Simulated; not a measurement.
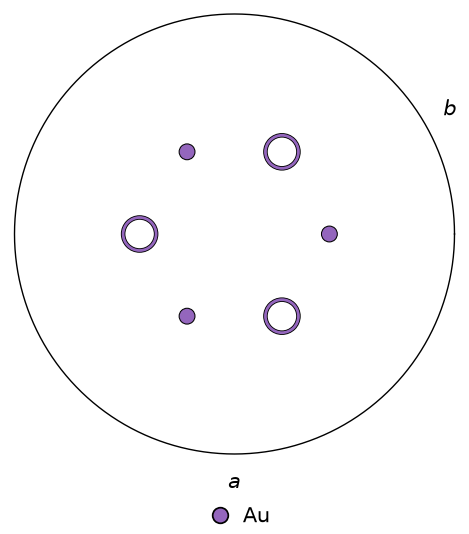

Directions from one tin atom at (0, 0, 0) to its bonded neighbours, in stereographic projection down c (filled: above the plane of the page or in it, open: below). Crystal: SnAu, the end point of a relaxation with the program, DFT PBE, scalar-relativistic, plane waves, PAW; the starting structure was generated, so it need not be a known form of this composition. The drawing is computed from the coordinates (standard cell, symmetry found to 0.002 Å).

Neighbours are counted up to 3.27 Å for Au.

```
CELL_PARAMETERS angstrom
3.67885 0.00000 0.00000
-1.83942 3.18598 0.00000
0.00000 0.00000 8.01692
ATOMIC_POSITIONS crystal
Sn 0.00000 0.00000 0.00000
Au 0.33333 0.66667 0.25000
Sn 0.00000 0.00000 0.50000
Au 0.66667 0.33333 0.75000
```

> How many neighbours are there, and at what angles?

6: 6 Au at 2.92 Å. Angles between bonds: 78° (6×), 102° (6×), 180° (3×).

> What is the site's symmetry in the crystal?

Point group -3m (D3d), order 12: one threefold axis, three twofold axes, three mirror planes, an inversion centre. In P6₃/mmc (No. 194) this is Wyckoff position 2a.

Run time: a run of the PBE cell relaxation behind this (4 atoms in its input) took 3.5 min on one thread of Arm Neoverse V2, with a peak memory of 0.5 GiB. Command: `dft run input.yaml --threads 1 --pin off --max-ram 2560MiB --backend cpu --events-out ev --progress --plain --runs-dir out`. The host was shared with other jobs. The program was a development build.
